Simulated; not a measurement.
System: MgTe, space group F-43m, 2 atoms in the cell, zincblende type.

```cif
data_structure
_symmetry_space_group_name_H-M 'P 1'
_symmetry_Int_Tables_number 1
_cell_length_a 4.5723
_cell_length_b 4.5723
_cell_length_c 4.5723
_cell_angle_alpha 60.000
_cell_angle_beta 60.000
_cell_angle_gamma 60.000
_cell_volume 67.59
loop_
_atom_site_label
_atom_site_type_symbol
_atom_site_fract_x
_atom_site_fract_y
_atom_site_fract_z
_atom_site_occupancy
Mg1 Mg 0.00000 0.00000 0.00000 1
Te1 Te 0.25000 0.25000 0.25000 1
```

Computed with an electronic-structure code: DFT, r2SCAN, plane waves, PAW, no spin polarisation, 8×8×8 k mesh, 500 eV cutoff.

What will the density of states look like?

There is a gap; over the k points computed it is 3.10 eV (direct among those points). The upper group of valence states starts about 3.2 eV under the valence-band top, with a gap beneath it; it holds about 6 electrons a cell.

Spin-orbit coupling is left out, which matters for Te.

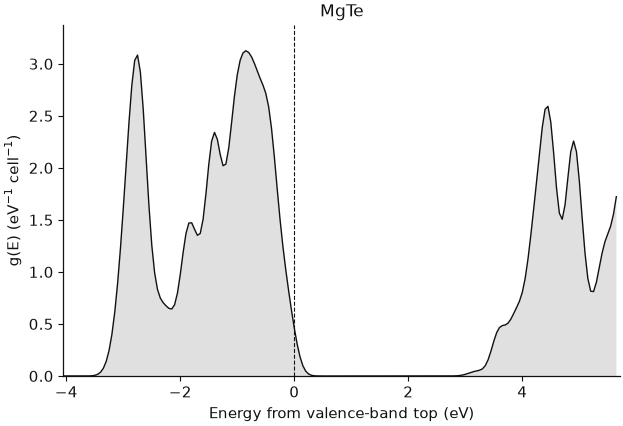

Density of states. Energies are counted from the top of the valence band. The curve is built from the levels of the k mesh with Gaussians 0.3 eV wide, which also blur the band edges.

Cost: the r2SCAN single point behind this (2 atoms in its input) took 3 s on 2 threads (processor not recorded). The program was a development build.
